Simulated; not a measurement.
## Band-structure calculation of GaN

The run: band-structure calculation of GaN (Fm-3m, 2 atoms in the cell). Method and program: DFT, r2SCAN, PAW with the program's default frozen-core files, scalar-relativistic, no spin polarisation.

Its volume is 0.55 times that of the source entry. It belongs to a series of runs on one base structure; here: volume scaled by 0.55, PAW files. Figures and captions count atoms from 1; the log counts them from 0 in places.

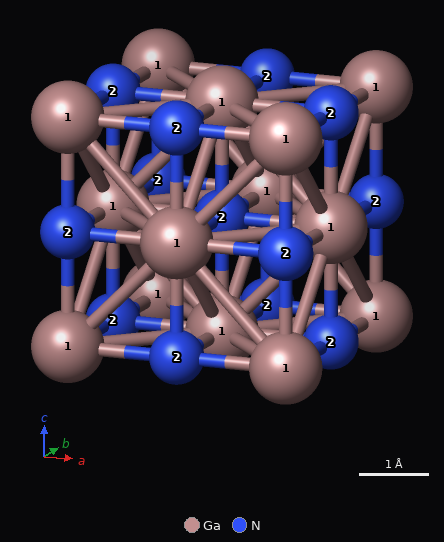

**Figure 1.** The structure (ball-and-stick view of the cell 4 times as large as that of the calculation, set on its symmetry axes, seen slightly off an axis; atoms are numbered from 1 in the order of the input).

## Input
```yaml
crystal:
  lattice:
    - [0.0, 1.7276226841, 1.7276226841]
    - [1.7276226841, 0.0, 1.7276226841]
    - [1.7276226841, 1.7276226841, 0.0]
  atoms:
    - { symbol: Ga, position: [0.0, 0.0, 0.0] }
    - { symbol: "N", position: [0.5, 0.5, 0.5] }
kpoints:
  mp_grid: { grid: [15, 15, 15] }
  band_path:
    path:
      - [0.0, 0.0, 0.0]
      - [0.5, 0.0, 0.5]
      - [0.625, 0.25, 0.625]
      - [0.375, 0.375, 0.75]
      - [0.0, 0.0, 0.0]
      - [0.5, 0.5, 0.5]
      - [0.5, 0.25, 0.75]
      - [0.5, 0.0, 0.5]
    npoints: 8
scf:
  occupations: { method: fermi_dirac, width: 0.1 }
hamiltonian:
  xc: r2scan
  pseudopotentials: { kind: paw }
output:
  forces: true
  stress: true
  eigenvalues: true
  populations: true
  dos: { projected: true, de: 0.2, e_range: [-14, 8] }
  write_density: true
  write_potential: true
  elf: true
  volumetric_format: npy
```

Hardware: 1 thread of Arm Neoverse V1, 24 GiB of memory available, shared host.

Launched with:
```bash
dft run input.yaml --threads 1 --pin off --max-ram 2048MiB --backend cpu --events-out ev --progress --plain --runs-dir out
```

## What the program printed
```
Engine: dft, aarch64-unknown-linux-gnu
Pseudopotentials: kind: paw
Pseudopotential: Ga, paw, valence charge 13, recommended cutoff 500 eV (meta_gga), Ga.paw
Pseudopotential: N, paw, valence charge 5, recommended cutoff 500 eV (meta_gga), N.paw
Functional definition: r2SCAN
  parameter k0 = 0.174
  parameter k1 = 0.065
  parameter a1 = 4.9479
  exchange = r2scan_x(k0 = k0, k1 = k1, a1 = a1)
  correlation = r2scan_c
Crystal: 2 atoms, lattice volume = 10.313 Å³
Basis set: ecut = 500 eV, 259 PW (Γ), exchange–correlation on 72×72×72 points (64 copies of the dense FFT grid, shifted against one another)
Bands: 13, of which v1, the nominal top of the filled ones, is band 9 counted from 1 (8 counted from 0)
Symmetry: 48 space group operations
Space group: Fm-3m (ITA 225), of the structure as read, at distance tolerance 2.2e-5 Å
k-points: 120 of 3375
Non-local potential: Ga, projectors of the file, l = 0: 2, l = 1: 2, l = 2: 3, l = 3: 1
Non-local potential: N, projectors of the file, l = 0: 2, l = 1: 2, l = 2: 1
PAW form: soft (Blöchl's): semilocal exchange-correlation on the pseudo side does not see the compensation charge
PAW frozen core: Ga, regenerated for the run's functional (the file was generated under x = pbe(κ = 0.804, μ = 0.2195149727645171), c = pbe(β = 0.06672455060314922))
PAW frozen core: N, regenerated for the run's functional (the file was generated under x = pbe(κ = 0.804, μ = 0.2195149727645171), c = pbe(β = 0.06672455060314922))
PAW one-centre angular grid: Ga, 590 points (default); XC on 160 Gauss nodes
PAW one-centre angular grid: N, 302 points (default); XC on 160 Gauss nodes
Initial density: superposition of atomic densities (neutral atoms: chi_scale 0, normalization atom), corrected by the library's trained network
Initial wavefunctions: pseudopotential atomic-orbital guess
Functional: x = r2scan, c = r2scan; τ floored in thin density (d = 2e-4 eV/Å³)
SCF iter   1: F=—  HF=-4165.996434 eV  |F-HF|=—  |Δ(HF+E_count)|=         —  Δρ=1.87e-1  dr2=7.87e-1  dr2_τ=6.29e-1  ethr=1.77e-3  ⟨swp⟩=5.6  Hψ=9627  notcnv=0
preconditioner: auto → none  [insulator: Δε(μ)=7.001 eV  Ē_g=28.891 eV  σ=0.100 eV  W_gap=1.00  n_scr=0 (ndim 8)  ℏωp=49.1 eV  f_vac=0.000  D(μ)=0.00/eV (n_scr^D=0)  ε∞_Penn≈3.9]
SCF iter   2: F=—  HF=-4166.863963 eV  |F-HF|=—  |Δ(HF+E_count)|=   8.68e-1  Δρ=1.05e-1  dr2=2.35e-1  dr2_τ=1.62e-2  ethr=1.77e-3  ⟨swp⟩=3.8  Hψ=4129  notcnv=0
SCF iter   3: F=—  HF=-4167.191216 eV  |F-HF|=—  |Δ(HF+E_count)|=   3.27e-1  Δρ=1.65e-2  dr2=2.26e-2  dr2_τ=2.46e-3  ethr=1.30e-3  ⟨swp⟩=3.0  Hψ=3456  notcnv=0
SCF iter   4: F=—  HF=-4167.160183 eV  |F-HF|=—  |Δ(HF+E_count)|=   3.10e-2  Δρ=3.11e-3  dr2=4.90e-4  dr2_τ=4.88e-5  ethr=1.26e-4  ⟨swp⟩=2.9  Hψ=3312  notcnv=0
SCF iter   5: F=—  HF=-4167.160203 eV  |F-HF|=—  |Δ(HF+E_count)|=   1.95e-5  Δρ=7.59e-4  dr2=1.85e-5  dr2_τ=5.15e-6  ethr=2.72e-6  ⟨swp⟩=2.4  Hψ=2899  notcnv=0
SCF iter   6: F=—  HF=-4167.160216 eV  |F-HF|=—  |Δ(HF+E_count)|=   1.33e-5  Δρ=9.57e-5  dr2=4.46e-7  dr2_τ=8.39e-8  ethr=1.03e-7  ⟨swp⟩=2.5  Hψ=2334  notcnv=0
SCF iter   7: F=-4167.160216 eV  HF=-4167.160216 eV  |F-HF|=1.80e-8  |Δ(HF+E_count)|=   9.51e-8  Δρ=1.61e-5  dr2=5.86e-9  dr2_τ=9.88e-10  ethr=5.56e-10  ⟨swp⟩=11.4  Hψ=12913  notcnv=0
SCF 1 converged in 7 iterations: F = -4167.160216 eV  dr2 = 5.86e-9
  greatest PAW one-centre occupation: 0.999 electrons in one spin orbital (limit 2), on the Ga atom at site 0 (counted from 0), in its partial waves of l = 2
NSCF: frozen V_eff on 57 k-points
SCF converged after 7 iterations
Free energy (F): -4167.160216 eV
Harris-Foulkes:  -4167.160216 eV  (|F-HF|=1.80e-8)
Internal energy: -4167.160216 eV  (E = F + TS)
E sigma→0 (E₀):  -4167.160216 eV
Fermi energy:    30.925663 eV
--- Per-component energies (eV) ---
  E_band       = 262.264346
  E_kinetic    = 288.941285
  E_local      = -1133.535565  (includes V_loc(G=0)·N_el)
  E_nonlocal   = 490.316564
  E_hartree    = 613.517565
  E_xc         = -134.576535
  E_vxc        = -161.458630  (∫ρ·V_xc dr)
  E_paw        = -2142.540176  (= ΣΔE_a)
  E_vpaw       = -457.570296  (= ΣTr[D̂ρ^β])
  E_aug_tail   = -0.000040  (compensation charges beyond the density's cutoff)
  E_vtau       = 8.534669  (kinetic-family band-sum trace: ∫τ·v_τ [+ j·A + Jᵃ·Aᵃ] dr)
  E_ewald      = -2148.600680
  E_core_change = -0.682634  (= ΣΔE_core)
  E_smearing   = -0.000000  (= −TS)
  E_closure    = 0.000000  (closes the sum)
  Σ components = -4167.160216   (vs F -4167.160216, Δ=0.00e0)
--- Forces (eV/Å), atoms counted from 1 ---
  atom   1  Ga    -0.00000000     0.00000000     0.00000000
  atom   2  N      0.00000000     0.00000000    -0.00000000
  max |Σ_I F_I| component: 7.63e-30 eV/Å
--- Stress (GPa, compression-positive) ---
      530.912972       0.000000      -0.000000
       -0.000000     530.912972       0.000000
        0.000000      -0.000000     530.912972
  P = ⅓ Tr σ = 530.9130 GPa (5309.130 kbar)
--- Band table (eV; the first three rows and the last of 120) ---
  k-point 0: bands = ["1.0933", "11.7151", "11.7151", "11.7151", "12.0952", "12.0952", "25.5717", "25.5717", "25.5717", "39.8050", "46.3828", "46.8523", "46.8523"]
  k-point 1: bands = ["1.2444", "11.6766", "11.7322", "11.7322", "12.0456", "12.0456", "25.1161", "25.6601", "25.6601", "40.0724", "44.2689", "46.8885", "46.8885"]
  k-point 2: bands = ["1.6929", "11.5611", "11.6928", "11.6928", "11.9998", "11.9998", "23.8954", "25.9084", "25.9084", "40.3479", "42.7696", "46.7439", "46.7439"]
  k-point 119: bands = ["6.4046", "10.9784", "11.1917", "11.3010", "12.9358", "16.5622", "17.6568", "18.5171", "21.3258", "39.4702", "41.8609", "42.9414", "46.0371"]
--- Löwdin populations: 2 sites ---
  site symbol       q [e]
     0     Ga     11.8964
     1      N      6.0265
  spilling = 0.004285 (of n_electrons = 18.000000)
```

## File dos.tsv
```
# E-E_F[eV]	g_bin_mean(E)[states/eV]	N(E)
# format = dft-dos/2
# fermi_ev = 30.925663
# fermi_mp_grid = 15 15 15
# fermi_mp_shift = 0 0 0
# g_bin_mean(E): the states in a bin one row spacing wide, centred on E, divided by that spacing. States that the method places at a single energy (under output.dos.method: tetrahedron, those of a tetrahedron whose four corners have one energy) are counted whole in the row whose bin holds that energy (on the edge of two bins, in the lower row). The sum of g_bin_mean over a run of rows, times the row spacing, is the number of states from half a spacing under the first of them to half a spacing over the last (a plain sum, not the trapezoid rule).
-14.000000	5.763891e-1	1.219322e1
-13.800000	6.878516e-1	1.232728e1
-13.600000	5.993063e-1	1.245671e1
-13.400000	5.837144e-1	1.257327e1
-13.200000	6.251409e-1	1.269725e1
-13.000000	4.806735e-1	1.280761e1
-12.800000	4.138212e-1	1.289563e1
-12.600000	3.911279e-1	1.297584e1
-12.400000	3.721889e-1	1.305149e1
-12.200000	3.598475e-1	1.312481e1
-12.000000	3.643234e-1	1.319612e1
-11.800000	4.008056e-1	1.327323e1
-11.600000	4.825175e-1	1.335839e1
-11.400000	5.327263e-1	1.346384e1
-11.200000	5.352187e-1	1.356926e1
-11.000000	5.130659e-1	1.367563e1
-10.800000	5.109433e-1	1.377787e1
-10.600000	4.993993e-1	1.387901e1
-10.400000	4.886860e-1	1.397733e1
-10.200000	4.867607e-1	1.407412e1
-10.000000	4.787898e-1	1.417127e1
-9.800000	5.001888e-1	1.426540e1
-9.600000	6.325954e-1	1.438253e1
-9.400000	6.049984e-1	1.450576e1
-9.200000	6.221608e-1	1.462858e1
-9.000000	6.262377e-1	1.475394e1
-8.800000	6.176242e-1	1.487858e1
-8.600000	5.928846e-1	1.499947e1
-8.400000	5.930096e-1	1.511780e1
-8.200000	6.005301e-1	1.523687e1
-8.000000	5.973843e-1	1.535721e1
-7.800000	5.927393e-1	1.547646e1
-7.600000	5.807441e-1	1.559345e1
-7.400000	5.818036e-1	1.570939e1
-7.200000	5.916654e-1	1.582695e1
-7.000000	5.859501e-1	1.594463e1
-6.800000	5.813500e-1	1.606169e1
-6.600000	5.801049e-1	1.617739e1
-6.400000	5.899608e-1	1.629440e1
-6.200000	5.832099e-1	1.641168e1
-6.000000	5.845184e-1	1.652871e1
-5.800000	5.950961e-1	1.664633e1
-5.600000	6.003954e-1	1.676531e1
-5.400000	5.842244e-1	1.688376e1
-5.200000	5.590795e-1	1.699921e1
-5.000000	5.617051e-1	1.711145e1
-4.800000	5.570127e-1	1.722262e1
-4.600000	5.629753e-1	1.733519e1
-4.400000	5.491649e-1	1.744643e1
-4.200000	5.401175e-1	1.755517e1
-4.000000	5.414265e-1	1.766304e1
-3.800000	5.957215e-1	1.777296e1
-3.600000	5.671358e-1	1.789781e1
-3.400000	2.503428e-1	1.798775e1
-3.200000	0.000000e0	1.800000e1
-3.000000	0.000000e0	1.800000e1
-2.800000	0.000000e0	1.800000e1
-2.600000	0.000000e0	1.800000e1
-2.400000	0.000000e0	1.800000e1
-2.200000	0.000000e0	1.800000e1
-2.000000	0.000000e0	1.800000e1
-1.800000	0.000000e0	1.800000e1
-1.600000	0.000000e0	1.800000e1
-1.400000	0.000000e0	1.800000e1
-1.200000	0.000000e0	1.800000e1
-1.000000	0.000000e0	1.800000e1
-0.800000	0.000000e0	1.800000e1
-0.600000	0.000000e0	1.800000e1
-0.400000	0.000000e0	1.800000e1
-0.200000	0.000000e0	1.800000e1
0.000000	0.000000e0	1.800000e1
0.200000	0.000000e0	1.800000e1
0.400000	0.000000e0	1.800000e1
0.600000	0.000000e0	1.800000e1
0.800000	0.000000e0	1.800000e1
1.000000	0.000000e0	1.800000e1
1.200000	0.000000e0	1.800000e1
1.400000	0.000000e0	1.800000e1
1.600000	0.000000e0	1.800000e1
1.800000	0.000000e0	1.800000e1
2.000000	0.000000e0	1.800000e1
2.200000	0.000000e0	1.800000e1
2.400000	0.000000e0	1.800000e1
2.600000	0.000000e0	1.800000e1
2.800000	0.000000e0	1.800000e1
3.000000	1.476089e-3	1.800000e1
3.200000	1.668609e-2	1.800154e1
3.400000	3.433681e-2	1.800660e1
3.600000	5.000376e-2	1.801531e1
3.800000	5.755237e-2	1.802601e1
4.000000	6.863369e-2	1.803855e1
4.200000	8.454006e-2	1.805375e1
4.400000	1.024579e-1	1.807246e1
4.600000	1.216308e-1	1.809463e1
4.800000	1.564719e-1	1.812202e1
5.000000	2.031742e-1	1.815794e1
5.200000	2.397062e-1	1.820247e1
5.400000	2.800338e-1	1.825425e1
5.600000	3.230206e-1	1.831468e1
5.800000	3.612284e-1	1.838306e1
6.000000	4.171640e-1	1.845980e1
6.200000	5.492475e-1	1.855453e1
6.400000	6.460419e-1	1.867717e1
6.600000	6.662552e-1	1.880931e1
6.800000	6.507976e-1	1.894162e1
7.000000	6.358016e-1	1.906981e1
7.200000	6.349861e-1	1.919686e1
7.400000	6.318567e-1	1.932338e1
7.600000	6.466593e-1	1.945042e1
7.800000	6.984179e-1	1.958489e1
8.000000	6.927640e-1	1.972585e1
```

## File populations.tsv
```
# site	symbol	l	j	q
# orbitals = lowdin
# n_electrons = 18.000000
# spilling = 0.004285
0	Ga	0_4S	-	0.573068
0	Ga	1_4P	-	1.359038
0	Ga	2_3D	-	9.964252
1	N	0_2S	-	1.291601
1	N	1_2P	-	4.734909
```

## File rho_z.tsv
```
# z_ang	rho[e/angstrom^3]
# format = dft-planar-average/11
# lattice	0.000000000	1.727622684	1.727622684
# lattice	1.727622684	0.000000000	1.727622684
# lattice	1.727622684	1.727622684	0.000000000
# sites	2
# site	31	0.000000000	0.000000000	0.000000000
# site	7	1.727622684	1.727622684	1.727622684
0.000000	3.533420e0
0.135735	3.182780e0
0.271470	2.394800e0
0.407205	1.660649e0
0.542939	1.247550e0
0.678674	1.128623e0
0.814409	1.162879e0
0.950144	1.233044e0
1.085879	1.282377e0
1.221614	1.298441e0
1.357349	1.282377e0
1.493083	1.233044e0
1.628818	1.162879e0
1.764553	1.128623e0
1.900288	1.247550e0
2.036023	1.660649e0
2.171758	2.394800e0
2.307493	3.182780e0
```

## File v_z.tsv
```
# z_ang	v_es[eV]	v_tot[eV]
# format = dft-planar-average/11
# xc	r2scan
# density_cutoff_ev	2000
# datasets	Ga=:simpson_from_first_knot:soft:shift=0	N=:simpson_from_first_knot:soft:shift=0
# lattice	0.000000000	1.727622684	1.727622684
# lattice	1.727622684	0.000000000	1.727622684
# lattice	1.727622684	1.727622684	0.000000000
# sites	2
# site	31	0.000000000	0.000000000	0.000000000
# site	7	1.727622684	1.727622684	1.727622684
0.000000	1.292194e1	-1.673321e0
0.135735	1.300292e1	-1.717069e0
0.271470	1.319235e1	-1.787301e0
0.407205	1.309440e1	-2.263641e0
0.542939	1.246826e1	-3.345671e0
0.678674	1.153869e1	-4.698267e0
0.814409	1.066311e1	-5.954613e0
0.950144	1.010971e1	-6.652621e0
1.085879	9.921013e0	-6.819087e0
1.221614	9.912718e0	-6.830721e0
1.357349	9.921013e0	-6.819087e0
1.493083	1.010971e1	-6.652621e0
1.628818	1.066311e1	-5.954613e0
1.764553	1.153869e1	-4.698267e0
1.900288	1.246826e1	-3.345671e0
2.036023	1.309440e1	-2.263641e0
2.171758	1.319235e1	-1.787301e0
2.307493	1.300292e1	-1.717069e0
```

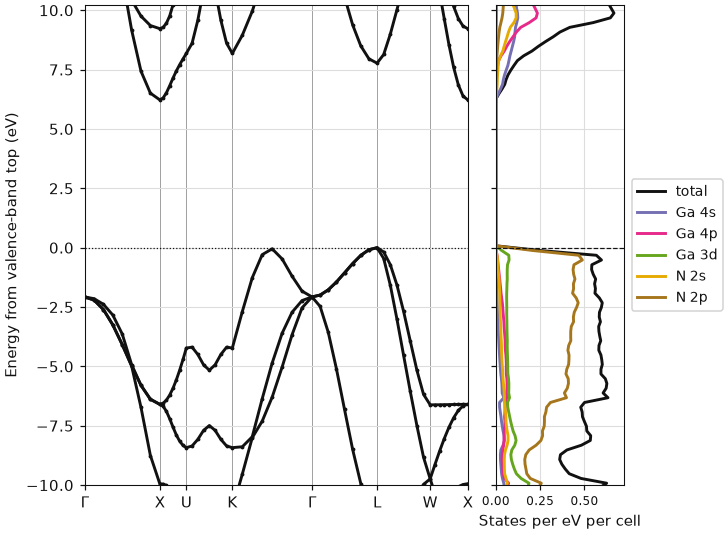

**Figure 2.** Band structure along Γ–X–U–K–Γ–L–W–X and density of states (projected on Löwdin-orthogonalised atomic shells), with energies from the valence-band top. There is a gap of 6.23 eV on this path, indirect, from L to X.

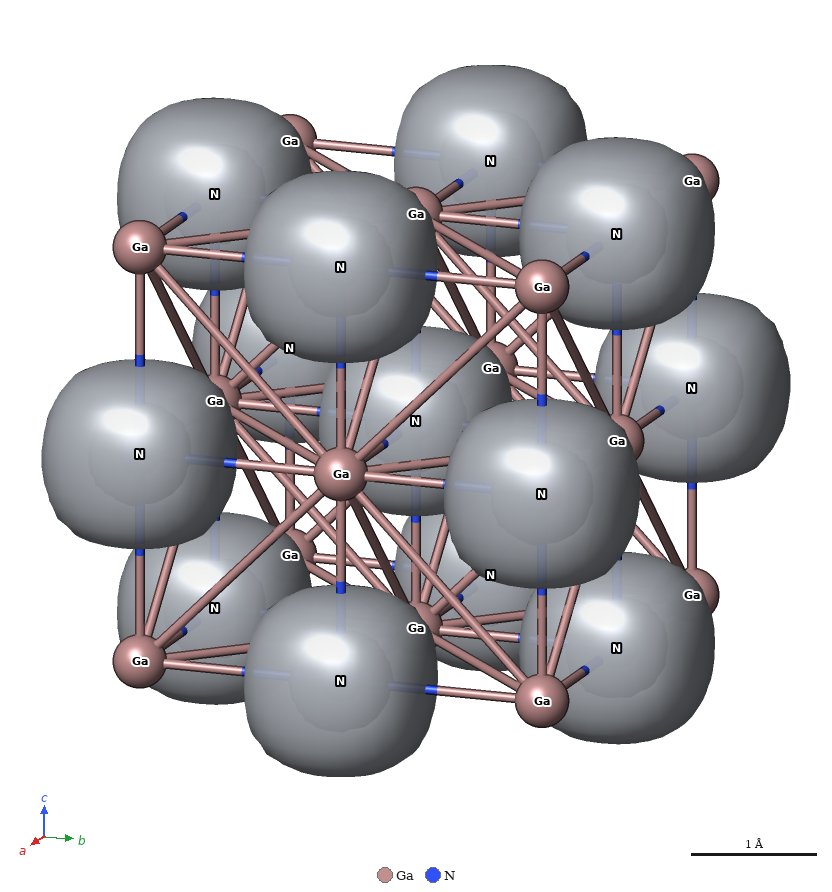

**Figure 3.** Isosurface of the electron localisation function at 0.65 (grey), seen slightly off an axis. Core shells and regions of very low density are left out. Sticks mark near contacts. The outline is the cell set on symmetry axes. Along the contacts the grid gives the following. Ga–N (1.73 Å): the ELF is about 0.40 at the midpoint. Ga–Ga (2.44 Å): the ELF is about 0.20 at the midpoint. The fields are those of the smooth PAW valence density.

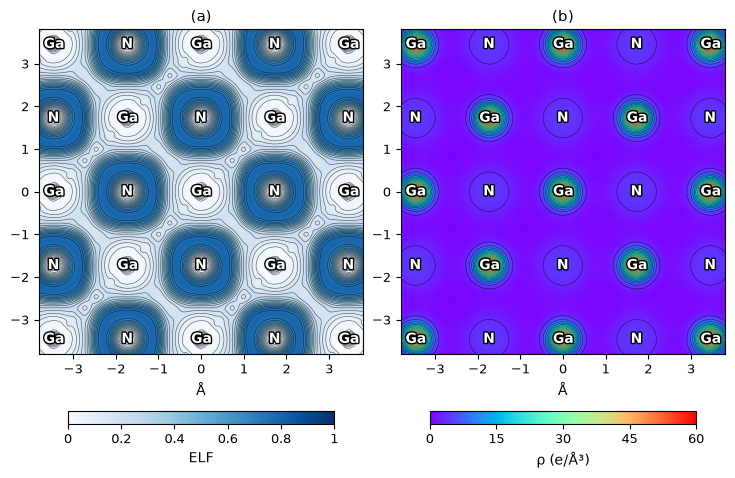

**Figure 4.** (a) ELF; (b) valence electron density on the (100) plane of the conventional cell. Atoms in the plane: Ga and N. Ga–N (1.73 Å): ρ is about 1.1 e/Å³ halfway; the ELF is about 0.40 at the midpoint. Ga–Ga (2.44 Å): ρ at the midpoint is about 0.45 e/Å³; the ELF is about 0.20 at the midpoint. Away from the nuclei the density in this plane falls to 0.45 e/Å³ at its lowest. The strong features right at Ga lie inside the PAW spheres (semicore, d or f shells) and say nothing about bonding.

## Key numbers

| quantity | value |
| --- | --- |
| outcome | converged |
| space group (tolerance 0.01 Å) | Fm-3m (225) |
| electrons treated | 18 |
| free energy | −4167.1602 eV |
| Fermi energy | 30.926 eV |
| gap on the k-point mesh | 6.33 eV |
| pressure | 530.91 GPa |
| largest force (length of the vector) | under 0.001 eV/Å |
| wall time | 5 s |
| peak memory | 0.31 GiB |

The cell is under a pressure of 531 GPa at this level, so it is not at its volume of zero pressure.
